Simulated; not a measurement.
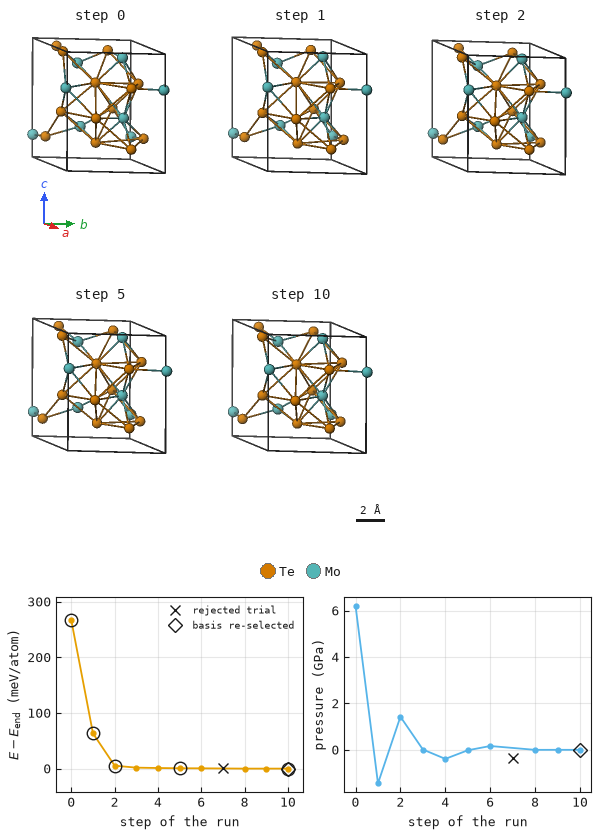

Frames of a relaxation of crystalline Te2Mo (built on the K2O-143 type type), marked on the history of the run. Style: ball-and-stick. Shown: the cell of the calculation, reduced to other axes, slightly off an axis. Lengths and directions refer to the drawn axes.

Case: shaken.

These are results of an electronic-structure code, DFT, PBEsol, plane waves, PAW, not measurements. (plane-wave cutoff 420 eV; k-point mesh 2 × 4 × 4; occupations fermi dirac; smearing width 0.05 eV; no spin polarisation; cell and atoms relaxed; force threshold 0.01 eV/Å; at most 120 steps)

Describe the path.

A Te atom moves most relative to the cell: 0.42 Å roughly along +b. By element the largest moves are Te 0.42 Å, Mo 0.31 Å. The volume changes by −0.3 %, with a 7.064 → 7.272 Å (+2.9 %), b 7.268 → 7.271 Å (+0.1 %), c 8.850 → 8.648 Å (−2.3 %), β 89.5° → 90.0°, γ 61.0° → 60.0°. Near-neighbour distances that change, for instance: Te–Te 3.832 → 3.274 Å, Te–Te 2.999 → 3.448 Å, Mo–Te 2.431 → 2.864 Å, Te–Te 3.817 → 3.385 Å. Bond angles that change, for instance: Mo–Te–Mo 108.4° → 93.6°, Te–Mo–Te 113.0° → 98.7°, Mo–Te–Mo 121.7° → 107.7°. The space group (tolerance 0.01 Å) goes from P1 (No. 1) to P-3 (No. 147). Over 8 accepted moves (10 points after the start) the energy falls by 266 meV per atom. Largest force component: 4.1 eV/Å at the start, 0.0039 eV/Å at the end. The pressure goes from 6.21 to 0.00 GPa. The line search rejected the trial step at point 7 of the run, counted from 0. At 1 point the geometry stayed and the basis and grid were re-selected for the new cell (energy shift of less than 0.05 meV per atom at most each time). The run took 64 s on 1 × NVIDIA H100 80GB HBM3 with 2 threads of AMD EPYC 7R13 Processor (Zen 3) (shared host), peak memory 1.3 GiB. Energy changes below include the shifts from bases selected anew. From step 0 to 1: a Te atom moves most (0.20 Å), volume +2.7 %, energy −203 meV per atom. From step 1 to 2: a Te atom moves most (0.20 Å), volume −3.9 %, energy −58.0 meV per atom. From step 2 to 5: a Mo atom moves most (0.18 Å), volume +1.2 %, energy −4.6 meV per atom. From step 5 to 10: Mo atoms move most (0.09 Å), volume −0.2 %, energy −0.6 meV per atom.
